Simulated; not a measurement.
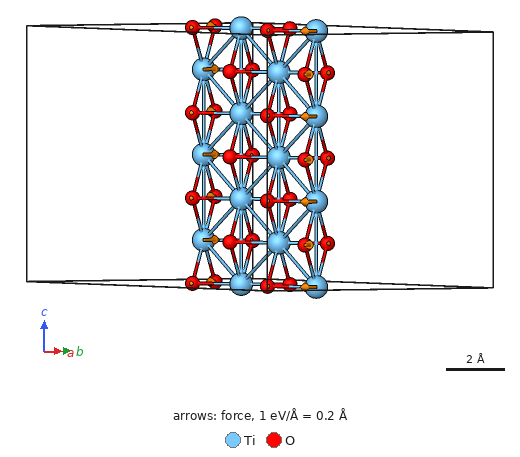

Starting geometry of a wire of composition TiO$_{2}$ with the computed forces as orange arrows. Style: ball-and-stick. Shown: the 3 repeat of the cell, with the vacuum cut short, from a free direction.

Case: zigzag ribbon, 4 formula units a period, edge spins opposed.

Computed with DFT PBE, scalar-relativistic, plane waves, PAW.

Input
```yaml
crystal:
  lattice:
    - [18.5, 0.0, 0.0]
    - [0.0, 11.2, 0.0]
    - [0.0, 0.0, 2.9895007801]
  atoms:
    - { symbol: Ti, position: [0.2900824092, 0.5, 0.5], spin: 1.0 }
    - { symbol: Ti, position: [0.4300274697, 0.5, 1.0] }
    - { symbol: Ti, position: [0.5699725303, 0.5, 0.5] }
    - { symbol: Ti, position: [0.7099175908, 0.5, 1.0], spin: -1.0 }
    - { symbol: O, position: [0.2434340557, 0.5861352263, 0.0], spin: 1.0 }
    - { symbol: O, position: [0.3833791162, 0.5861352263, 0.5] }
    - { symbol: O, position: [0.5233241768, 0.5861352263, 0.0] }
    - { symbol: O, position: [0.6632692373, 0.5861352263, 0.5] }
    - { symbol: O, position: [0.3367307627, 0.4138647737, 0.0] }
    - { symbol: O, position: [0.4766758232, 0.4138647737, 0.5] }
    - { symbol: O, position: [0.6166208838, 0.4138647737, 0.0] }
    - { symbol: O, position: [0.7565659443, 0.4138647737, 0.5], spin: -1.0 }
basis:
  ecutwfc: 420
kpoints:
  mp_grid: { grid: [1, 1, 18] }
hamiltonian:
  xc: pbe
scf:
  occupations: { method: gaussian, width: 0.05 }
output:
  forces: true
  stress: true
  eigenvalues: true
  populations: true
  write_density: true
  write_potential: true
  elf: true
  volumetric_format: npy
magnetization:
  spin_polarized: true
relax:
  adjacent_minimum: "off"
  f_tol: 0.02
  max_steps: 45
  cell: { fix: [a, b, alpha, beta, gamma], stress_tol: 0.03 }
```

Launched with:
```bash
dft run input.yaml --threads 4 --pin off --max-ram 9216MiB --backend cpu --events-out ev --progress --plain --runs-dir out
```

Question: Is this structure relaxed? If not, where do the atoms go?

Answer: It isn't relaxed: the largest force vector, on Ti atoms, is 3.96 eV/Å. The final displacements follow the starting forces only in part (cosine between the two patterns 0.69). The energy falls by 1.531 eV per cell of the calculation in 8 accepted moves (10 points after the start). The largest force component goes from 3.9 to 0.011 eV/Å. The line search rejected the trial step at point 5 of the run, counted from 0. The SCF was repeated once at an unchanged geometry on a basis and grid sized afresh for the cell, which shifted the energy by 3.5 meV per cell of the calculation at most. The largest moves relative to the structure's centre, 0.30 Å, are those of Ti1 and Ti4. By element the largest moves are Ti 0.30 Å, O 0.08 Å. Along the periodic axis the drawn cell goes c 8.969 → 8.910 Å (−0.7 %). Near-neighbour distances that change, for instance: Ti2–O7 1.977 → 2.167 Å, Ti1–O6 1.977 → 1.826 Å, Ti1–O5 1.977 → 1.840 Å, Ti1–O9 1.977 → 2.111 Å. Bond angles that change, for instance: Ti1–O5–Ti1 98.2° → 107.6°, Ti4–O8–Ti4 98.2° → 89.4°, Ti2–O6–Ti2 98.2° → 90.7°. The program noted that the starting moments weren't kept.

The PBE cell relaxation behind this (12 atoms in its input) took 1.9 min of wall time on 4 threads of AMD EPYC 9R45 (Zen 5), with a peak memory of 1.6 GiB. The host was shared, so the time is rough. The program was a development build.
